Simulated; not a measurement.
**Si7Ge: density, localisation and related maps**

Input

```
crystal:
  lattice:
    - [-5.500085, 5.50009, 0.00419]
    - [0.003957, 5.499847, -5.499304]
    - [-5.499826, -0.003941, -5.499288]
  atoms:
    - { symbol: Si, position: [0.6258803727, 0.6265234951, 0.1213582804] }
    - { symbol: Si, position: [0.1259011513, 0.1204257592, 0.6274937707] }
    - { symbol: Si, position: [0.9994973351, 0.5000124528, 0.0011167533] }
    - { symbol: Si, position: [0.4995089417, 0.9999876983, 0.5010185743] }
    - { symbol: Ge, position: [0.0001080971, 0.5001110096, 0.5011841711] }
    - { symbol: Si, position: [0.4997235314, 0.9999029041, 0.0008575097] }
    - { symbol: Si, position: [0.9994625463, 9.22158e-05, 0.5010488872] }
    - { symbol: Si, position: [0.4994769357, 0.4999917371, 0.0010720673] }
    - { symbol: Si, position: [0.6220621447, 0.6280203712, 0.6291065934] }
    - { symbol: Si, position: [0.1247081708, 0.1247027686, 0.1257385339] }
    - { symbol: Si, position: [0.6258481099, 0.1204160987, 0.6274754908] }
    - { symbol: Si, position: [0.1258653603, 0.6264858865, 0.1214967587] }
    - { symbol: Si, position: [0.1220663877, 0.6281248777, 0.6291537693] }
    - { symbol: Si, position: [0.6247375836, 0.1246844149, 0.1257146231] }
    - { symbol: Ge, position: [0.5001077212, 0.5001000571, 0.5010397398] }
    - { symbol: Si, position: [0.9997562954, 0.9998667639, 0.0008788971] }
basis:
  ecutwfc: 420
kpoints:
  mp_grid: { grid: [5, 5, 5] }
hamiltonian:
  xc: pbe
scf:
  occupations: { method: gaussian, width: 0.02 }
  n_extra_bands: 8
output:
  forces: true
  stress: true
  eigenvalues: true
  populations: true
  dos:
    method: { smearing: { sigma: 0.1, scheme: gaussian } }
    projected: true
    de: 0.02
  write_density: true
  write_potential: true
  elf: true
  volumetric_format: npy
```

Run with:

```sh
dft run input.yaml --threads 4 --pin off --max-ram 9216MiB --backend cpu --events-out ev --progress --plain --runs-dir out
```

Space group Cm; a generated structure, not necessarily the stable one.

Computed with DFT PBE, scalar-relativistic, plane waves, PAW.

The density is the valence pseudo-density of a PAW calculation; it isn't the true density close to the nuclei.

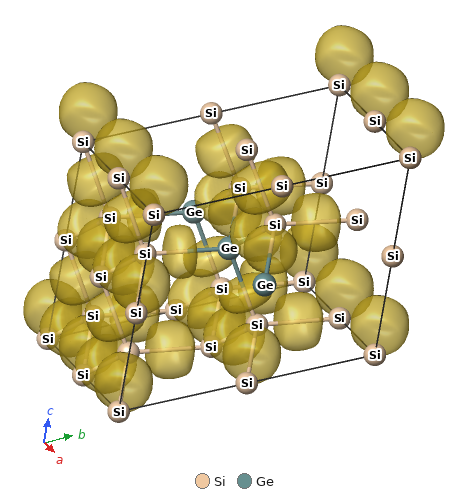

Figure 1. Isosurface of the ELF at 0.7 (yellow), seen slightly off an axis. Only the valence region is drawn (cores and ρ < 0.01 e/Å³ removed). Sticks mark near contacts.

Where are the electrons localised?

The ELF exceeds this value in eight regions between bonded Ge–Si atoms (shared pairs) and 24 regions between bonded Si–Si atoms (shared pairs), counted in one cell of 16 atoms. Regions shared between cells count once. Along the contacts the grid gives the following. Si–Si (2.36 Å): the ELF peaks at about 0.95 between the atoms, as expected for a shared electron pair. Si–Ge (2.40 Å): the ELF peaks at about 0.90 between the atoms; a shared electron pair.

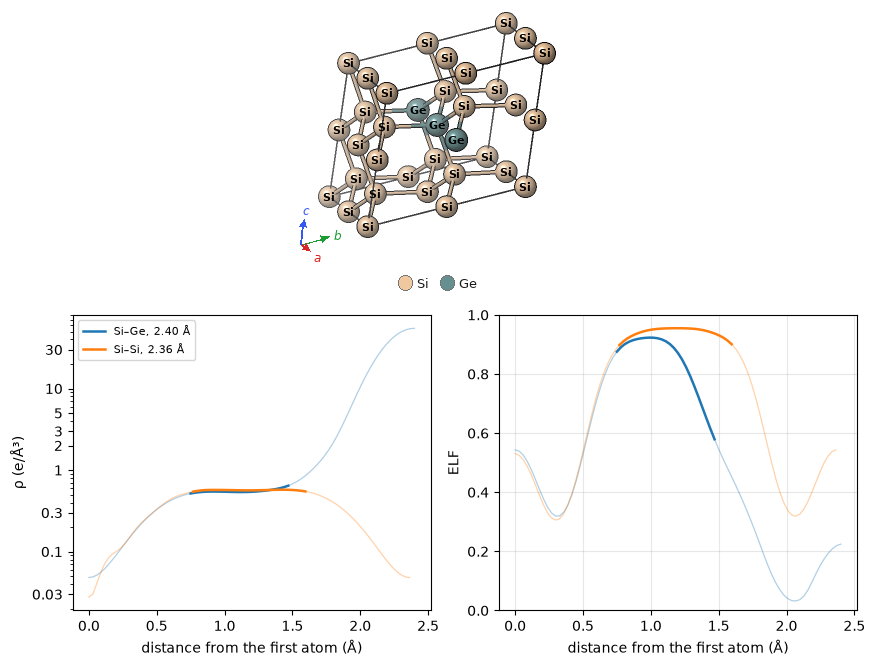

Figure 2. Valence charge density (pseudo) and electron localisation function along straight lines between neighbouring atoms. Thin, pale parts lie inside the atomic spheres. The structure is drawn too.

What kind of bonding do the profiles show?

Si–Ge (2.40 Å): the density is about 0.54 e/Å³ at the midpoint; the ELF peaks at about 0.90 between the atoms, as expected for a shared electron pair.
Si–Si (2.36 Å): the density is about 0.56 e/Å³ at the midpoint; the ELF peaks at about 0.95 between the atoms, as expected for a shared electron pair.

Does the calculation make it a metal, or give it a gap?

It is gapped, with a Kohn–Sham gap of 0.51 eV on the k-point mesh (the band edges may lie off the mesh, which would make the gap smaller).

Time and hardware: the PBE single point behind this (16 atoms in its input) took 58 s of wall time on 4 threads of Arm Neoverse V1, with a peak memory of 1.1 GiB. The host was shared with other jobs. The program was a development build.
